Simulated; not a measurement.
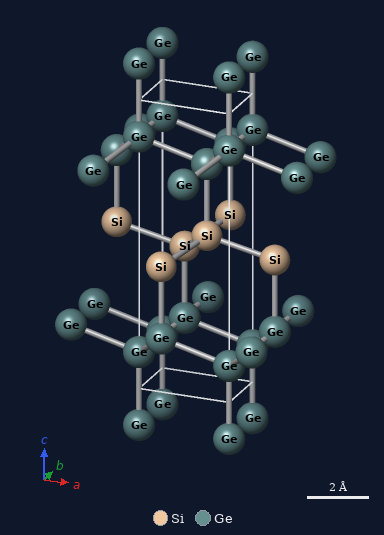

The crystal in a ball-and-stick representation, seen slightly off an axis. One conventional unit cell is framed, with atoms on its boundary repeated. Atoms outside the box are added where they are bonded to one inside.

SiGe2, space group P-3m1 (No. 164), a = 3.96 Å, b = 3.96 Å, c = 9.67 Å, α = 90.00°, β = 90.00°, γ = 120.00°.

Calculation details: difference of finished runs, DFT, HSE06, plane waves, PAW; an energy cutoff of 420 eV.

Metal or not?

Answer. A semiconductor at this level, with a gap of 1.08 eV.

It goes back to a structure type filled with these elements by a generator (whether the compound takes this form wasn't checked). Earlier steps of the study, as a rule a relaxation of our own, may have changed the cell and positions, so they can lie some per cent off the listed ones. It went into a calculation with the program.
